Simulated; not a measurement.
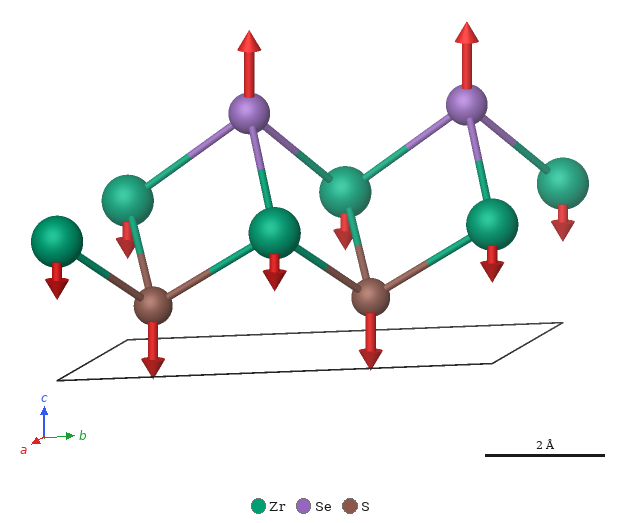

One vibrational mode of a free-standing layer of ZrSeS (a generated structure) at the zone centre. The red arrows are the displacements of the atoms (eigenvector over the root of the mass), of arbitrary overall length and sign. A ball-and-stick model of the 1 × 2 repeat of the cell, outlined in the plane, without the vacuum, seen slightly off an axis.

Level of theory: DFT PBE, scalar-relativistic, plane waves, PAW. Settings: plane-wave cutoff 420 eV; k-point mesh 9 × 9 × 1; occupations fixed; no spin polarisation.

Frequencies are those without the non-analytic (LO–TO) term.

What mode is this, and where does it lie in the spectrum?

Answer. This is the A₁ mode at 222 cm⁻¹, optical level 3 of 4, counted from below, infrared- and Raman-active by symmetry. The Se sublattice moves against the S and Zr sublattices, along c of the drawn cell; the kinetic energy is shared as Se 60 %, Zr 22 %, S 18 %.

The PBE phonon run behind this took 3.1 min on one thread of Arm Neoverse V1, with a peak memory of 1.1 GiB. Launch command: `dft run input.yaml --threads 1 --pin off --max-ram 2048MiB --backend cpu --events-out ev --progress --plain --runs-dir out`. The host was shared with other jobs. The program was a development build.
